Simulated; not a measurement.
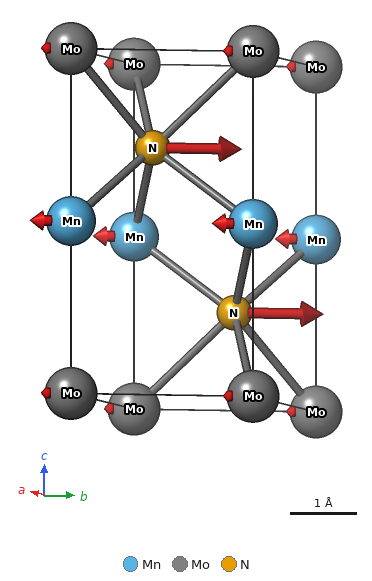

Phonons of solid MnMoN₂ (a generated structure), space group P-3m1 (No. 164), at the zone centre. The optical levels lie at 174 (×2), 306, 379, 438 (×2), 487 (×2), 557 cm⁻¹. One mode is drawn. The red arrows give the relative displacements of the atoms. Style: ball-and-stick. Shown: the cell of the calculation, from a free direction. Only the shorter bonds are drawn.

The calculation used DFT PBE, scalar-relativistic, plane waves, PAW. (plane-wave cutoff 420 eV; k-point mesh 18 × 18 × 10; occupations gaussian; smearing width 0.2 eV; collinear spin)

The frequencies depend somewhat on the k-mesh and the smearing.

Question: Which of these frequencies is the drawn mode's?

Answer: The level at 438 cm⁻¹. This is the E_u mode (doubly degenerate; one member of the set is drawn), optical level 4 of 6, counted from below, infrared-active by symmetry. The N sublattice moves against the Mn and Mo sublattices, along b; the kinetic energy is shared as N 82 %, Mn 14 %, Mo 4 %. In this calculation the crystal has no gap, so free carriers would screen its infrared response.

Timing: the PBE phonon run behind this took 20 min on one thread of AMD EPYC 9R45 (Zen 5), with a peak memory of 1.9 GiB. The command was `dft run input.yaml --threads 1 --pin off --max-ram 2560MiB --backend cpu --events-out ev --progress --plain --runs-dir out`. The host was shared, so the time is rough. The program was a development build.
